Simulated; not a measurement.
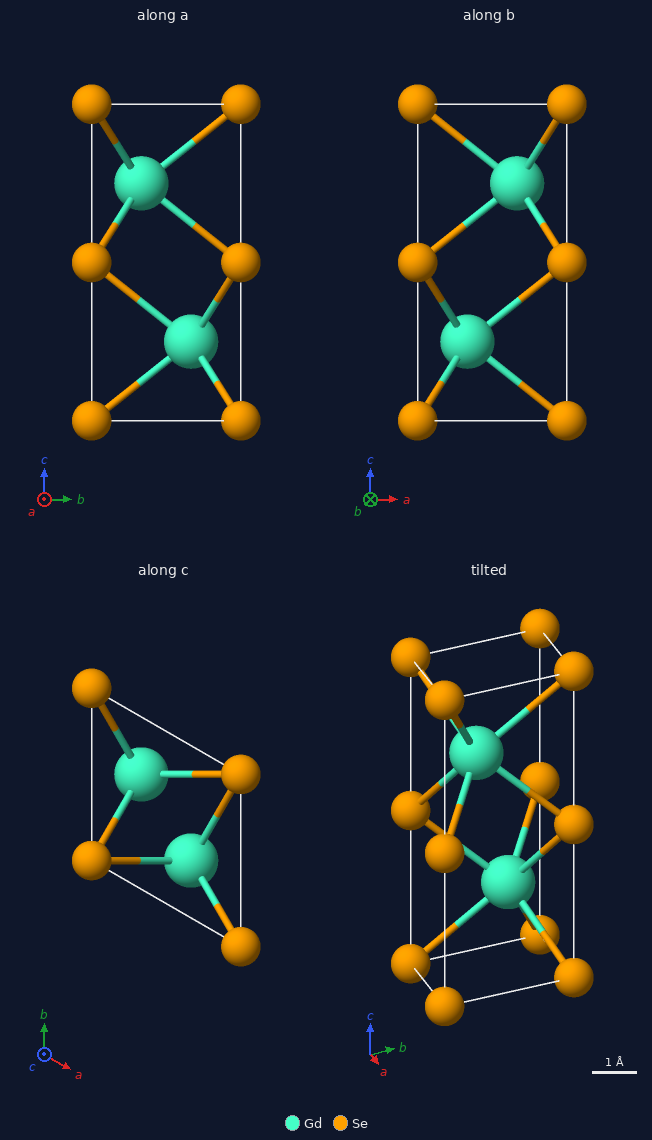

An orthographic ball-and-stick view of the structure, along the a axis, along the b axis, along the c axis and slightly off an axis. The lines enclose the conventional unit cell; boundary atoms appear with their images.

Lattice parameters: a = 3.9345 Å, b = 3.9345 Å, c = 7.2295 Å, α = 90.000°, β = 90.000°, γ = 120.000°.

**Write down what is shown as a CIF with its space group and independent sites.**

```cif
data_structure
_symmetry_space_group_name_H-M 'P 63/m m c'
_symmetry_Int_Tables_number 194
_cell_length_a 3.9345
_cell_length_b 3.9345
_cell_length_c 7.2295
_cell_angle_alpha 90.000
_cell_angle_beta 90.000
_cell_angle_gamma 120.000
_cell_volume 96.92
loop_
_atom_site_label
_atom_site_type_symbol
_atom_site_symmetry_multiplicity
_atom_site_Wyckoff_symbol
_atom_site_fract_x
_atom_site_fract_y
_atom_site_fract_z
_atom_site_occupancy
Gd1 Gd 2 c 0.3333 0.6667 0.2500 1
Se1 Se 2 a 0.0000 0.0000 0.0000 1
```

The structure was taken from a structure type filled with these elements by a generator (whether the compound takes this form wasn't checked). The cell was then strained or its atoms displaced on purpose. It was relaxed at fixed volume with the program, DFT PBE+U, scalar-relativistic, plane waves, PAW.

The PBE+U fixed-volume relaxation behind this (4 atoms in its input) took 47 s of wall time on 2 threads of Arm Neoverse V2, with a peak memory of 0.6 GiB. Launch command: `dft run input.yaml --threads 2 --pin off --max-ram 2662MiB --backend cpu --events-out ev --progress --plain --runs-dir out`. The host was shared with other jobs. The program was a development build.
